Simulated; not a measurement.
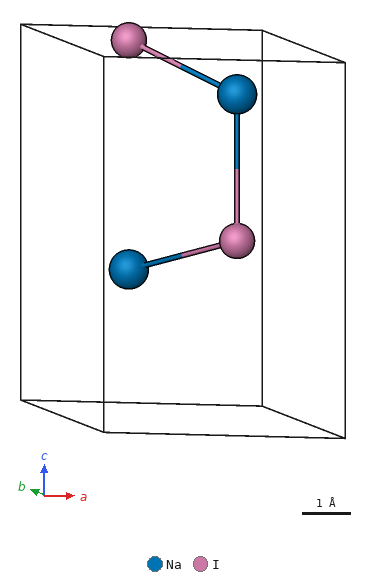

Normal modes of solid NaI (a generated structure), space group P6₃mc (No. 186), at the zone centre. A ball-and-stick model of the cell of the calculation, seen slightly off an axis.

All numbers below come from an electronic-structure code, DFT PBE, scalar-relativistic, plane waves, PAW. (plane-wave cutoff 420 eV; k-point mesh 6 × 6 × 4; occupations fixed; no spin polarisation)

Frequencies are those without the non-analytic (LO–TO) term.

> List the optical modes.

The calculation's cell holds 4 atoms, so there are 9 optical modes, in 6 levels. The optical modes span 2E₂ + 2B₁ + A₁ + E₁. No level is unstable.

```json
{"level": "1", "symmetry": "E₂", "frequency (cm⁻¹)": "23", "activity": "Raman-active"}
{"level": "2", "symmetry": "B₁", "frequency (cm⁻¹)": "65", "activity": "silent"}
{"level": "3", "symmetry": "A₁", "frequency (cm⁻¹)": "123", "activity": "infrared- and Raman-active"}
{"level": "4", "symmetry": "E₂", "frequency (cm⁻¹)": "135", "activity": "Raman-active"}
{"level": "5", "symmetry": "E₁", "frequency (cm⁻¹)": "136", "activity": "infrared- and Raman-active"}
{"level": "6", "symmetry": "B₁", "frequency (cm⁻¹)": "142", "activity": "silent"}
```

The displacement patterns (one member of each degenerate set):

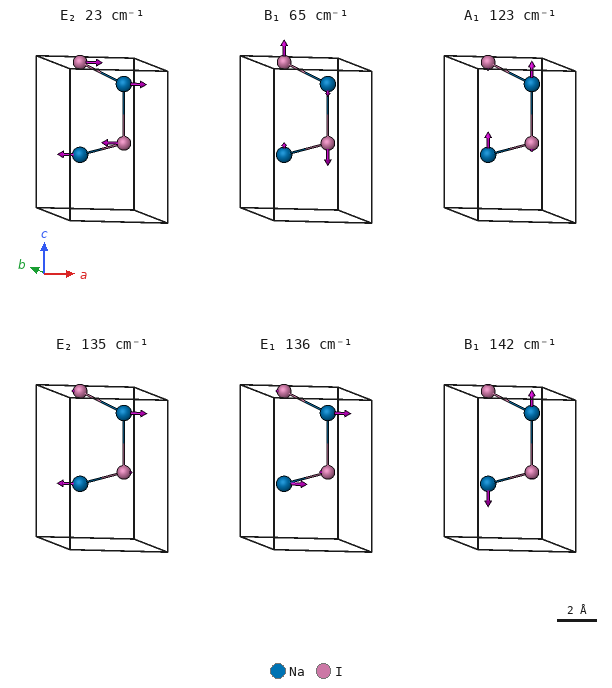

Timing: the PBE phonon run behind this needed 7.2 min of wall time on one thread of Arm Neoverse V2, with a peak memory of 1.4 GiB. Command: `dft run input.yaml --threads 1 --pin off --max-ram 2048MiB --backend cpu --events-out ev --progress --plain --runs-dir out`. The host was shared, so the time is rough. The program was a development build.
